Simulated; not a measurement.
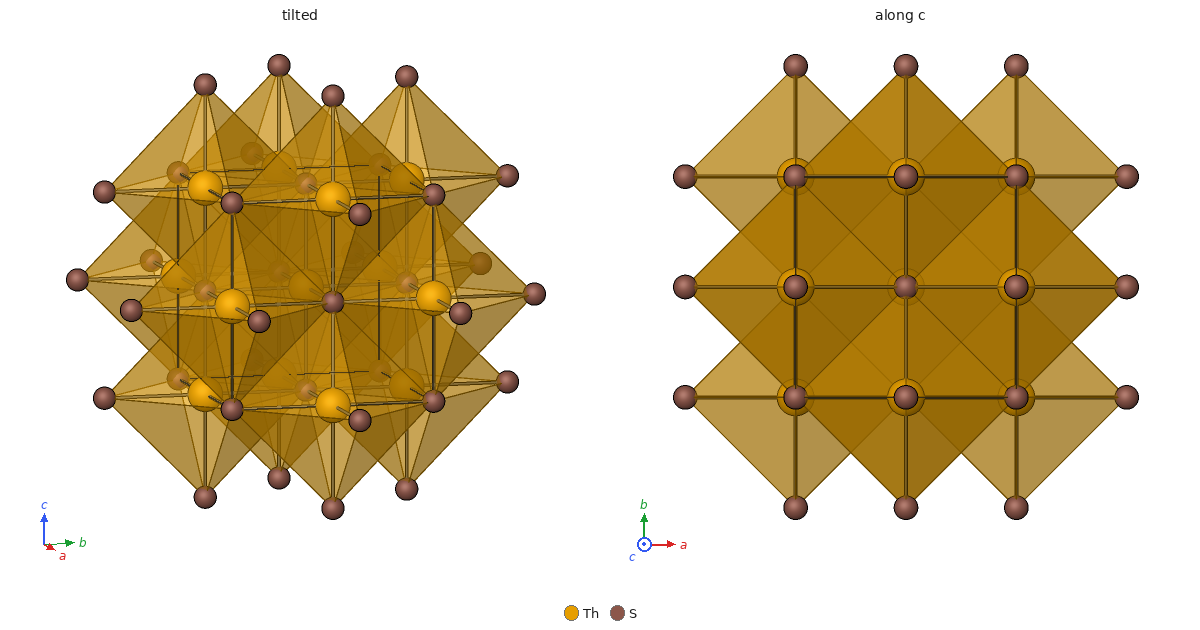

Structure drawing (polyhedral), viewed slightly off an axis and along the c axis. The lines enclose the conventional unit cell; boundary atoms appear with their images. Some neighbours outside the box are added. Cell: a = 5.71 Å, b = 5.71 Å, c = 5.71 Å, α = 90.00°, β = 90.00°, γ = 90.00°.

It derives from a structure type known for this compound. Earlier steps of the study may have refined or changed the cell and positions. It was run through an electronic-structure code as a DFT input.

Q: Explain the picture.

A: The compound is ThS. Space group: Fm-3m (No. 225). Lattice: face-centred cubic. The structure type is rock salt (NaCl type). In the cell are 4 Th, 4 S, which makes 4 formula units. The polyhedra are ThS6 octahedra; they share corners and edges. Th sits among six S in an octahedral arrangement at about 2.9 Å. The coordination shell of S holds six Th in an octahedral arrangement at about 2.9 Å.

Computational set-up: unnamed code, DFT PBE, scalar-relativistic, plane waves, PAW, an energy cutoff of 420 eV, k-points about 0.19 Å⁻¹ apart, Gaussian smearing of 0.05 eV, no spin polarisation.

Q: Is the electronic structure metallic or gapped?

A: A metal: bands cross the Fermi level.

Q: How are the electrons shared out in a Bader analysis?

A: Th +1.64 e; S -1.64 e.

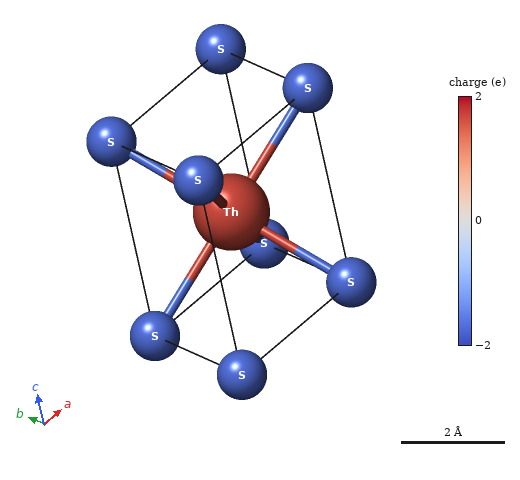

The atoms coloured by those charges. The run's cell of 2 atoms is drawn, so axes and origin can differ from the first picture.

Q: Are forces and stress small enough to call this relaxed?

A: Yes. All forces vanish to within 0.01 eV/Å. The pressure is 0.0 GPa, close to zero.

Cost: the PBE single point behind this (2 atoms in its input) needed 14 s of wall time on 2 threads (processor not recorded). The program was a development build.
